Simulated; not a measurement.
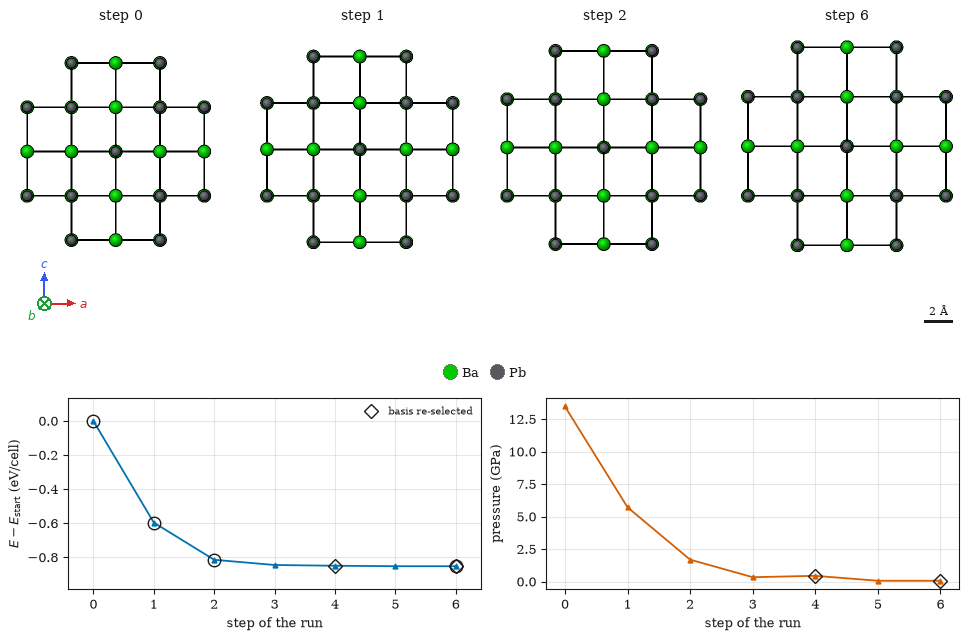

Frames of a relaxation of a crystal of BaPb (a generated structure, set up in Fm-3m) (coarse preliminary run), marked on the history of the run. Style: ball-and-stick. Shown: the conventional cell (4 times the calculation's cell), along the b axis. Lengths and directions refer to the drawn axes.

Level of theory: DFT PBE, scalar-relativistic, plane waves, PAW. Settings: plane-wave cutoff 420 eV; k-point mesh 6 × 6 × 6; occupations gaussian; smearing width 0.1 eV; no spin polarisation; cell and atoms relaxed; force threshold 0.04 eV/Å; at most 70 steps.

**What happens along the run?**

The atoms keep their places relative to the cell (all moves are under 0.005 Å). Cell: a = b = c 6.474 → 7.242 Å (+11.9 %). Volume +40.0 %. Among the contacts that change: Ba–Pb 3.237 → 3.621 Å. The space group stays Fm-3m (No. 225). After 4 accepted moves (6 points after the start) the energy has fallen by 0.852 eV per cell of the calculation. All forces vanish by symmetry, so only the cell relaxes. Pressure: 13.48 GPa at the start and 0.07 GPa at the end. The SCF was repeated twice at an unchanged geometry on a basis and grid sized afresh for the cell, which shifted the energy by 4.3 meV per cell of the calculation at most. Cost: 9.9 s on 1 thread of Arm Neoverse V2, with other jobs on the host, peak memory 0.36 GiB. Energy changes below include the shifts from bases selected anew. From step 0 to 1: volume +15.3 %, energy −0.596 eV per cell of the calculation. From step 1 to 2: volume +12.7 %, energy −0.218 eV per cell of the calculation. From step 2 to 6: volume +7.7 %, energy −37.8 meV per cell of the calculation.
